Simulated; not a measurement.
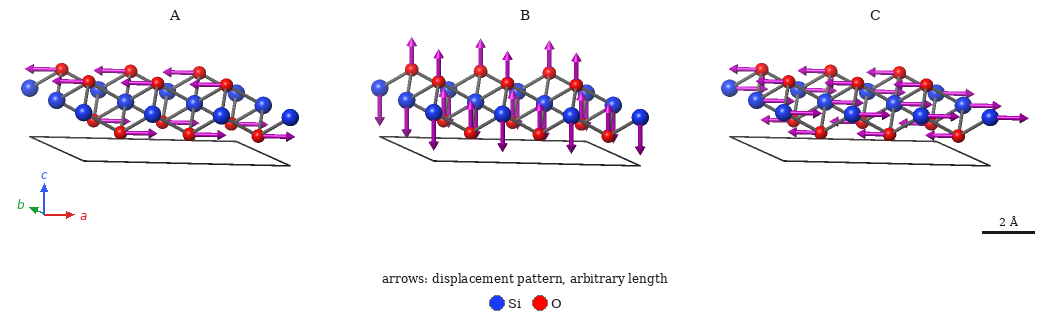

Modes of a free-standing layer of SiO2 (a generated structure), space group P-3m1 (No. 164), at the zone centre (one member of each degenerate set). The purple arrows give the relative displacements of the atoms. Style: ball-and-stick. Shown: the 3 × 2 repeat of the cell, outlined in the plane, without the vacuum, slightly off an axis.

Computed with an electronic-structure code, DFT PBE, scalar-relativistic, plane waves, PAW.

Frequencies are those without the non-analytic (LO–TO) term.

> Give the symmetry species and the selection rules of each.

A is E_g, Raman-active by symmetry (531 cm⁻¹). B is A₂u, infrared-active by symmetry (932 cm⁻¹). C is E_u, infrared-active by symmetry (544 cm⁻¹). The crystal has a centre of inversion, so no mode is both.

Timing: the PBE phonon run behind this took 3.2 min of wall time on one thread of Intel Xeon Platinum 8488C (Sapphire Rapids), with a peak memory of 0.79 GiB. The host was shared, and the program was a development build.
